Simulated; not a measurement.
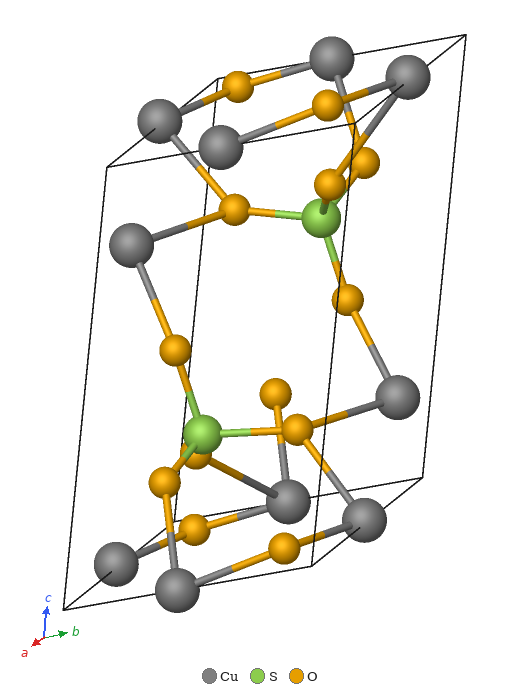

An orthographic ball-and-stick view of the structure, slightly off an axis. The parallelepiped is the simulation cell.

```xyz
16
Lattice="4.8154 3.2178 -0.0118 4.8209 -3.2259 0.0039 -0.6074 -3.2053 -6.5865" Properties=species:S:1:pos:R:3 pbc="T T T"
Cu    7.2285   -1.5856   -0.0431
Cu    2.3991   -1.4428   -0.0207
Cu    4.1404    0.0253   -5.2200
Cu    4.9768   -3.2310   -1.4171
S     3.8411   -3.2076   -4.4939
S     5.1500    0.1092   -2.0014
O     5.1912   -3.2558   -5.1783
O     3.8302    0.0591   -1.5391
O     5.2357    0.1141   -3.4919
O     3.8781   -3.1809   -3.0634
O     0.8170   -3.1979   -6.5631
O     8.3449    0.0708   -0.2422
O     3.0221   -2.0365   -5.0031
O     5.9984    1.1511   -1.6026
O     6.0404   -1.2435   -1.6647
O     3.0772   -4.3402   -4.9922
```

Electronic-structure method: unnamed code, DFT, PAW plane waves, PBE+U. Parameters: plane waves up to 420 eV, 4×4×3 k-mesh, Fermi-Dirac smearing of 0.1 eV, U_eff = 2.08 eV on Cu d, collinear spins.

**Describe the magnetic solution.**

In the lowest state found: ferrimagnetic (within this cell). Site moments: 3 Cu +0.6 μB and 1 Cu −0.5 μB. The net spin moment of the whole cell is 2.0 μB, including what lies between the atoms and on sites without an arrow.

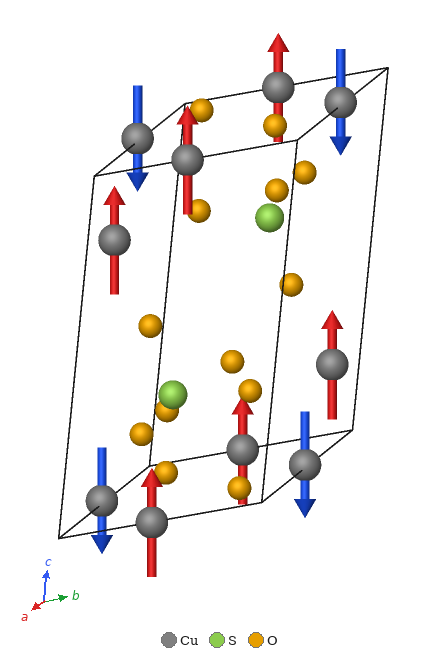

Arrows are the site magnetic moments above 0.25 μB (those induced on non-metal atoms are left out); longer means larger, and red and blue are up and down (without spin-orbit coupling the axis itself is arbitrary).

The structure is a known structure type with the cell strained and the atoms shaken on purpose; no relaxation was done. It went into a calculation with the program.

At this level of theory the cell isn't at rest (force components up to 6.4 eV/Å), so its distances can differ from those at equilibrium, the more so the softer the solid, and its magnetic state may change on relaxation.

Timing: the run behind this (16 atoms in its input) took 96 s (wall time) on 2 threads (processor not recorded). The program was a development build.
